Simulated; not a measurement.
# TiSi2 (P6/mmm): a series of runs

One crystal, TiSi2, is run at these levels: PBE; tasks: relaxation of cell and atoms.

Program: an electronic-structure code. These are calculated values, not measurements. Logs are shortened: lines on timing, memory, paths and dates and some standing lists are left out, and cuts for length are marked.

### 1 The structure

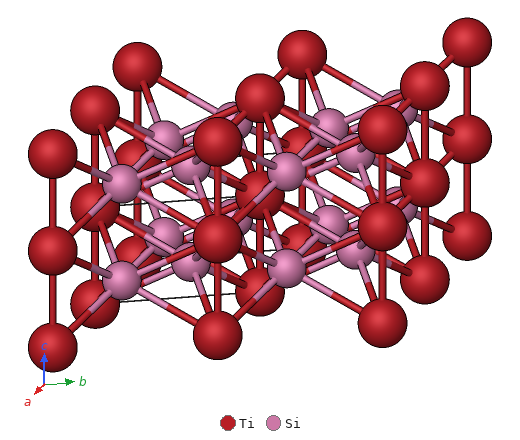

The structure, seen slightly off an axis (titanium red, silicon pink).

The cell was built by a generator and needn't be a form met in nature.

### 2 Relaxation of cell and atoms, PBE

The input, input.yaml:

```yaml
crystal:
  lattice:
    - [4.37464, 0.0, 0.0]
    - [-2.18732, 3.78855, 0.0]
    - [0.0, 0.0, 2.56101]
  atoms:
    - { symbol: Ti, position: [0.0, 0.0, 0.0] }
    - { symbol: Si, position: [0.33333, 0.66667, 0.5] }
    - { symbol: Si, position: [0.66667, 0.33333, 0.5] }
hamiltonian:
  xc: pbe
  pseudopotentials: { kind: paw, source: dft }
kpoints:
  mp_grid: { grid: [7, 7, 10] }
scf:
  occupations: { method: fermi_dirac, width: 0.05 }
output:
  forces: true
  stress: true
  eigenvalues: true
relax:
  f_tol: 0.01
  max_steps: 40
  cell: { stress_tol: 0.05 }
```

Potentials or basis: built-in PAW earlier set.

The run is started by

```bash
$ dft run input.yaml --threads 2 --pin off --max-ram 5632MiB --backend cpu --events-out ev --progress --plain --runs-dir out
```

The program printed:

```text
Warning: the atoms were moved onto the symmetric positions of the space group found under crystal.symmetry.tolerance 1.0e-5 (fractional; no operation is sought that the atoms, as they stand in a round, miss by more than twice it, and no atom is moved by as much as it), and the run uses the moved positions. Before a round's move an operation carried an atom to 4.37e-5 Å from where it should land, the largest such distance. Atom 1 (counting from 0) moved farthest, by 2.53e-5 Å; the longest move in fractions of the cell, of whichever atom, is 0.47 of the tolerance, in 1 round. To run the atoms as typed, lower crystal.symmetry.tolerance until the operations that they miss are no longer found, or set crystal.symmetry.detect: false (a key that needs symmetry detection or time reversal refuses this as the deck is read). The positions used, in the order of the run's atom list: position: [0.0, 0.0, 0.0]; position: [0.3333333333333333, 0.6666666666666666, 0.5]; position: [0.6666666666666666, 0.3333333333333333, 0.5]; The lattice was moved too: crystal.lattice keeps the space group found at crystal.symmetry.tolerance 1.0e-5 only nearly: the operation that it misses by the most changes a squared length by the fraction 2.87e-7. The run uses the lattice that is a stretch of the typed one, with no rotation, onto the one that keeps every operation to a double's rounding (on a very oblique basis the stretch itself rounds by more); the deck's lattice vector that moved farthest moved by 3.62e-7 Å. To run the lattice as typed, set crystal.symmetry.tolerance under 2.86e-7, the least fraction by which an operation that the lattice misses changes a squared length (the same key also sets how far an atom may lie from its image, so lowering it can lose operations that the atoms keep only within it), or set crystal.symmetry.detect: false, as for the atoms. crystal.lattice made exact, in Å and degrees: [[4.374640362338372, 0.0, 0.0], [-2.187320181169186, 3.7885496862057915, 0.0], [0.0, 0.0, 2.56101]]. Pasted over the deck's crystal.lattice, beside positions in fractional coordinates, it runs the same cell (given as lengths and angles, that cell in the form's own orientation, a rigid turn of the misfit's size from the one run here, for which a checkpoint.post_process_only pass over this run's state can be refused: where this run relaxes nothing, give such a pass this deck's own crystal.lattice, as typed; behind a relaxation, as crystal.lattice, the state's own cell, identity.cell in its checkpoint.json), and a matrix so pasted ends this notice, except on a very skew basis of the lattice, where the rounding of the pasted numbers themselves can read as a misfit: the cell is then moved again, and that move is told again. The lattice as run is in this notice's lattice.as_run_ang field (Run.prep()["deck_notices"] in Python, the deck_notice line of an events file, deck_notices of dft run --dry-run=json, or deck_notices in record.json in the deck's checkpoint.write directory).
Warning: RAYON_NUM_THREADS=2 ignored (pool sized by the plan → 2); use --threads N
Engine: dft, aarch64-unknown-linux-gnu
Pseudopotentials: kind: paw
Pseudopotential: Ti, paw, valence charge 12, recommended cutoff 740 eV (normal), Ti.paw
Pseudopotential: Si, paw, valence charge 4, recommended cutoff 460 eV (normal), Si.paw
Functional definition: PBE
  parameter kappa = 0.804
  parameter beta = 0.06672455060314922
  exchange = pbe_x(kappa = kappa, mu = beta*pi^2/3)
  correlation = pbe_c(beta = beta)
Crystal: 3 atoms, lattice volume = 42.445 Å³
Basis set: ecut = 740 eV, 1931 PW (Γ), exchange–correlation on 80×80×48 points (8 copies of the dense FFT grid, shifted against one another)
Bands: 14, of which v1, the nominal top of the filled ones, is band 10 counted from 1 (9 counted from 0)
Symmetry: 24 space group operations
Space group: P6/mmm (ITA 191), of the structure as read, at distance tolerance 3.5e-5 Å
k-points: 48 of 490
Non-local potential: Ti, projectors of the file, l = 0: 2, l = 1: 2, l = 2: 2, l = 3: 1
Non-local potential: Si, projectors of the file, l = 0: 2, l = 1: 3, l = 2: 1
PAW form: soft (Blöchl's): semilocal exchange-correlation on the pseudo side does not see the compensation charge
PAW one-centre angular grid: Ti, 590 points (default); XC on 64 Gauss nodes
PAW one-centre angular grid: Si, 110 points (default); XC on 64 Gauss nodes
Initial density: superposition of atomic densities (chi_scale 0.1, normalization cell, long waves kept (reshape's long-wave potential 0.00 eV rms))
Initial wavefunctions: pseudopotential atomic-orbital guess
Functional: x = pbe(κ = 0.804, μ = 0.2195149727645171), c = pbe(β = 0.06672455060314922)
SCF iter   1: F=—  HF=-3772.960783 eV  |F-HF|=—  |Δ(HF+E_count)|=         —  Δρ=8.92e-2  dr2=4.87e0  ethr=3.10e-3  ⟨swp⟩=6.1  Hψ=4230  notcnv=0
preconditioner: auto → none  [metal: Δε(μ)=0.040 eV  Ē_g=7.394 eV  σ=0.050 eV  W_gap=0.20  n_scr=6 (ndim 8)  ℏωp=19.7 eV  f_vac=0.000  D(μ)=2.26/eV (n_scr^D=26)  sad-step TF]
SCF iter   2: F=—  HF=-3772.238434 eV  |F-HF|=—  |Δ(HF+E_count)|=   7.22e-1  Δρ=4.92e-2  dr2=1.39e0  ethr=3.10e-3  ⟨swp⟩=3.0  Hψ=1665  notcnv=0
SCF iter   3: F=—  HF=-3771.952237 eV  |F-HF|=—  |Δ(HF+E_count)|=   2.86e-1  Δρ=6.84e-3  dr2=1.15e-2  ethr=3.10e-3  ⟨swp⟩=2.7  Hψ=1341  notcnv=0
SCF iter   4: F=—  HF=-3771.948493 eV  |F-HF|=—  |Δ(HF+E_count)|=   3.74e-3  Δρ=2.28e-3  dr2=4.18e-3  ethr=5.74e-5  ⟨swp⟩=2.1  Hψ=1541  notcnv=0
SCF iter   5: F=—  HF=-3771.948060 eV  |F-HF|=—  |Δ(HF+E_count)|=   4.33e-4  Δρ=1.10e-3  dr2=7.97e-4  ethr=2.09e-5  ⟨swp⟩=2.0  Hψ=849  notcnv=0
SCF iter   6: F=—  HF=-3771.947938 eV  |F-HF|=—  |Δ(HF+E_count)|=   1.22e-4  Δρ=1.73e-4  dr2=1.68e-5  ethr=3.98e-6  ⟨swp⟩=1.9  Hψ=778  notcnv=0
SCF iter   7: F=—  HF=-3771.947931 eV  |F-HF|=—  |Δ(HF+E_count)|=   6.69e-6  Δρ=3.06e-5  dr2=6.04e-7  ethr=8.40e-8  ⟨swp⟩=2.1  Hψ=809  notcnv=0
SCF iter   8: F=-3771.947931 eV  HF=-3771.947931 eV  |F-HF|=2.81e-9  |Δ(HF+E_count)|=   3.97e-8  Δρ=2.77e-6  dr2=3.50e-9  ethr=5.00e-10  ⟨swp⟩=6.2  Hψ=3479  notcnv=0
SCF 1 converged in 8 iterations: F = -3771.947931 eV  dr2 = 3.50e-9
relax step   1: F+E_penalty+E_count = -3771.94793128 eV  Δ(F+E_penalty+E_count) = +0.000e0 eV  max|allowed force component| = 1.480e-16 eV/Å  Δτ_max = 0.0000 Å  P = -0.164 GPa  Ω = 42.445 Å³  (8 SCF iters, dr2 threshold 1.00e-7 eV, accepted)
Crystal: 3 atoms, lattice volume = 42.405 Å³
[... 41 lines left out ...]
iter 1 solved again at ethr=1.00e-6 eV; its pass at ethr=3.10e-3 eV (dr2=2.01e-4 eV) is discarded
SCF iter   1: F=—  HF=-3771.948454 eV  |F-HF|=—  |Δ(HF+E_count)|=         —  Δρ=7.61e-6  dr2=1.04e-9  ethr=1.00e-6  ⟨swp⟩=3.0  Hψ=6004  notcnv=0
eigensolver tolerance schedule: the retry pair's looser diagonalisation over-reported the residual by 192586.40 of it (diagonalisation noise at an unbounded share of the residual, at the tolerance the schedule requests for it); recorded, not acted on — ethr = c·dr2/N_el stays at c = 1.0e-1
preconditioner: auto → none  [metal: Δε(μ)=0.018 eV  Ē_g=6.644 eV  σ=0.050 eV  W_gap=0.09  n_scr=6 (ndim 8)  ℏωp=19.8 eV  f_vac=0.001  D(μ)=1.94/eV (n_scr^D=14)]
SCF iter   2: F=—  HF=-3771.948452 eV  |F-HF|=—  |Δ(HF+E_count)|=   1.52e-6  Δρ=3.91e-6  dr2=4.77e-10  ethr=5.21e-12  ⟨swp⟩=3.9  Hψ=1817  notcnv=0
SCF iter   3: F=—  HF=-3771.948452 eV  |F-HF|=—  |Δ(HF+E_count)|=   8.65e-9  Δρ=2.78e-6  dr2=1.41e-10  ethr=2.39e-12  ⟨swp⟩=2.0  Hψ=1084  notcnv=0
SCF iter   4: F=—  HF=-3771.948452 eV  |F-HF|=—  |Δ(HF+E_count)|=   9.50e-9  Δρ=4.01e-7  dr2=3.35e-11  ethr=1.00e-12  ⟨swp⟩=2.1  Hψ=1118  notcnv=0
iter 5 did not close the SCF: its close was put off for the readings that it lacked (scf_convergence_deferred on its scf_iter line)
SCF iter   5: F=-3771.948452 eV  HF=-3771.948452 eV  |F-HF|=2.73e-12  |Δ(HF+E_count)|=  1.38e-10  Δρ=1.14e-7  dr2=4.05e-12  ethr=1.00e-12  ⟨swp⟩=1.0  Hψ=672  notcnv=0
SCF iter   6: F=-3771.948452 eV  HF=-3771.948452 eV  |F-HF|=4.55e-13  |Δ(HF+E_count)|=  1.82e-12  Δρ=4.26e-8  dr2=4.91e-13  ethr=1.00e-12  ⟨swp⟩=3.9  Hψ=2645  notcnv=0
SCF 5 converged in 6 iterations: F = -3771.948452 eV  dr2 = 4.91e-13
relax step   5: F+E_penalty+E_count = -3771.94845244 eV  Δ(F+E_penalty+E_count) = +1.832e-7 eV  max|allowed force component| = 1.018e-16 eV/Å  Δτ_max = 0.0000 Å  P = +0.024 GPa  Ω = 42.409 Å³  stress off target by 2.89e-2 GPa  SCF on the basis re-selected at this cell (its energy is not comparable with the rows above)  (6 SCF iters)
basis re-selected at this cell: Δ(F+E_penalty+E_count) = +1.832e-7 eV, ΔP = -0.000 GPa vs the last step (what re-selecting the basis moved, of the pressure what is left beyond the Pulay correction that the steps carried, after the strain that the cell walked since its last selection, with what the two solves' SCF thresholds leave and, on support functions, any second-order correction that the steps lacked; it is no measure of the basis error at this ecutwfc). This SCF's stress stands 2.89e-2 GPa from its target on what of the cell is left free (relax.cell.stress_tol is 5.00e-2 GPa) and its largest allowed force component is 1.02e-16 eV/Å (relax.f_tol is 1.00e-2 eV/Å): within both
SCF converged after 6 iterations
Free energy (F): -3771.948452 eV
Harris-Foulkes:  -3771.948452 eV  (|F-HF|=4.55e-13)
Internal energy: -3771.932087 eV  (E = F + TS)
E sigma→0 (E₀):  -3771.940270 eV
Entropy (-TS):   -0.016365 eV (-5.455 meV/atom)
Fermi energy:    12.978547 eV
--- Per-component energies (eV) ---
  E_band       = -107.772151
  E_kinetic    = 584.755228
  E_local      = -1584.970866  (includes V_loc(G=0)·N_el)
  E_nonlocal   = 364.744122
  E_hartree    = 475.358327
  E_xc         = -295.358033
  E_vxc        = -319.601016  (∫ρ·V_xc dr)
  E_paw        = -2002.410690  (= ΣΔE_a)
  E_vpaw       = -103.416283  (= ΣTr[D̂ρ^β])
  E_aug_tail   = 0.000002  (compensation charges beyond the density's cutoff)
  E_ewald      = -1314.050177
  E_smearing   = -0.016365  (= −TS)
  E_closure    = -0.000000  (closes the sum)
  Σ components = -3771.948452   (vs F -3771.948452, Δ=0.00e0)
--- Forces (eV/Å), atoms counted from 1 ---
  atom   1  Ti     0.00000000     0.00000000     0.00000000
  atom   2  Si    -0.00000000    -0.00000000    -0.00000000
  atom   3  Si     0.00000000     0.00000000     0.00000000
  max |Σ_I F_I| component: 5.55e-17 eV/Å
--- Stress (GPa, compression-positive) ---
        0.021759       0.000000       0.000000
       -0.000000       0.021759       0.000000
        0.000000       0.000000       0.028851
  P = ⅓ Tr σ = 0.0241 GPa (0.241 kbar)
--- Band table (eV; the first three rows and the last of 48) ---
  k-point 0: bands = ["-43.7163", "-20.0382", "-20.0382", "-19.3795", "-0.2231", "7.7228", "7.7228", "7.8098", "11.3154", "11.9738", "11.9738", "15.8972", "15.8972", "16.3554"]
  k-point 1: bands = ["-43.6999", "-20.0242", "-20.0242", "-19.4907", "0.0047", "7.9226", "7.9226", "8.0243", "11.5915", "11.8681", "11.8681", "15.9939", "15.9939", "16.3096"]
  k-point 2: bands = ["-43.6566", "-19.9876", "-19.9876", "-19.7758", "0.6804", "8.5182", "8.5182", "8.6613", "11.5626", "11.5626", "11.7795", "15.2942", "16.0890", "16.0890"]
  k-point 47: bands = ["-43.5410", "-20.4838", "-19.8970", "-19.8950", "5.8453", "6.7723", "7.8331", "8.5259", "9.9497", "12.7909", "13.3191", "14.3261", "14.3841", "14.9252"]
--- Relaxed structure (4 steps of the walk, 4 accepted, 1 SCFs on fresh bases) ---
  F+E_penalty+E_count = -3771.94845244 eV   max|allowed force component| = 1.018e-16 eV/Å   (the final SCF, on the basis selected at the relaxed cell)
  cell:  # Å, volume = 42.4093 Å³
    - [4.382879487607238, 9.66126423464483e-34, 0.0]
    - [-2.191439743803619, 3.7956849779935915, -1.90004703530507e-19]
    - [0.0, -1.2844069263771344e-19, 2.5492452906784013]
  atoms:
    - { symbol: Ti, position: [8.638261492722949e-35, 7.060492595035006e-36, 1.448908652612274e-70] }
    - { symbol: Si, position: [0.33333333333333337, 0.6666666666666667, 0.49999999999999994] }
    - { symbol: Si, position: [0.6666666666666667, 0.33333333333333337, 0.49999999999999994] }
```

Run time: 8.8 s. Hardware: 2 threads of Arm Neoverse V2, shared host; peak memory 0.37 GiB.

What came out:

```yaml
Free_energy: -3771.9485 eV
Relaxed_volume: 14.14 Å³/atom
Relaxed_cell: a = 4.383 Å, b = 4.383 Å, c = 2.549 Å, α = 90.00°, β = 90.00°, γ = 120.00°
Space_group_after_relaxing: P6/mmm (No. 191)
Energy_gained_by_relaxing: 0.2 meV/atom
Ionic_steps: 5
Pressure_after_relaxing: 0.0 GPa
Band_gap_on_the_k_mesh: none (metal or under the smearing width)
```

Step by step:
| step | energy change (eV) | largest force (eV/Å) | volume (Å³) |
| --- | --- | --- | --- |
| 1 | 0.0000 | 0.0000 | 42.45 |
| 2 | -0.0003 | 0.0000 | 42.41 |
| 3 | -0.0005 | 0.0000 | 42.44 |
| 4 | -0.0005 | 0.0000 | 42.41 |
| 5 | -0.0005 | 0.0000 | 42.41 |

Final structure:
```yaml
crystal:
  lattice:
    - [4.38288, 0.00000, 0.00000]
    - [-2.19144, 3.79568, 0.00000]
    - [0.00000, 0.00000, 2.54925]
  atoms:
    - { symbol: Ti, position: [0.00000, 0.00000, 0.00000] }
    - { symbol: Si, position: [0.33333, 0.66667, 0.50000] }
    - { symbol: Si, position: [0.66667, 0.33333, 0.50000] }
```

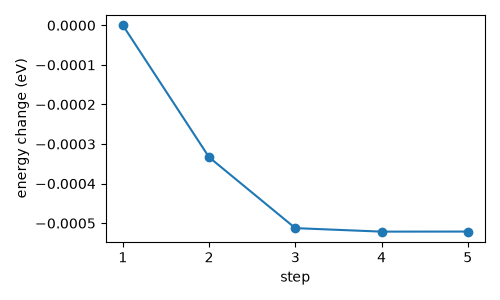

Energy along the run.

Caveat: the plane-wave basis is chosen anew once the cell has moved, so the energies of steps on either side of that aren't comparable. Zero-point motion and thermal expansion aren't in these numbers.

### 3 Relaxation of cell and atoms, PBE

input.yaml: that of step 2 with these lines changed.

```diff
@@ -11,3 +11,3 @@
   xc: pbe
-  pseudopotentials: { kind: paw, source: dft }
+  pseudopotentials: { kind: nc }
 kpoints:
```

Potentials or basis: NC.

The run is started by

```bash
$ dft run input.yaml --threads 2 --pin off --max-ram 5632MiB --backend cpu --events-out ev --progress --plain --runs-dir out
```

The program printed:

```text
[... 120 lines left out ...]
```

It took 16 s on 2 threads of Arm Neoverse V2, shared host; peak memory 0.4 GiB.

Results:

- Free energy: -1849.3182 eV
- Relaxed volume: 14.14 Å³/atom
- Relaxed cell: a = 4.382 Å, b = 4.382 Å, c = 2.550 Å, α = 90.00°, β = 90.00°, γ = 120.00°
- Space group after relaxing: P6/mmm (No. 191)
- Energy gained by relaxing: 0.2 meV/atom
- Ionic steps: 5
- Pressure after relaxing: 0.0 GPa
- Band gap on the k mesh: none (metal or under the smearing width)

Step by step:
| step | energy change (eV) | largest force (eV/Å) | volume (Å³) |
| --- | --- | --- | --- |
| 1 | 0.0000 | 0.0000 | 42.45 |
| 2 | -0.0003 | 0.0000 | 42.40 |
| 3 | -0.0005 | 0.0000 | 42.42 |
| 4 | -0.0005 | 0.0000 | 42.41 |
| 5 | -0.0005 | 0.0000 | 42.41 |

Final structure:
```
Ti Si
1.0
     4.38206    0.00000    0.00000
    -2.19103    3.79498    0.00000
     0.00000    0.00000    2.54998
Ti Si
1 2
Direct
  0.00000 0.00000 0.00000
  0.33333 0.66667 0.50000
  0.66667 0.33333 0.50000
```

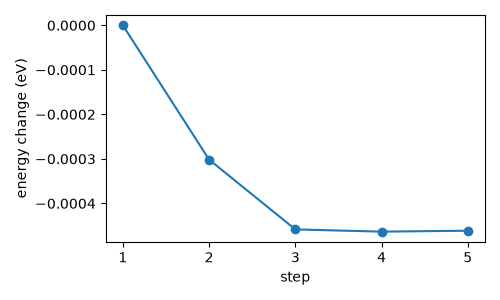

Energy along the run.

Caveat: the plane-wave basis is chosen anew once the cell has moved, so the energies of steps on either side of that aren't comparable.
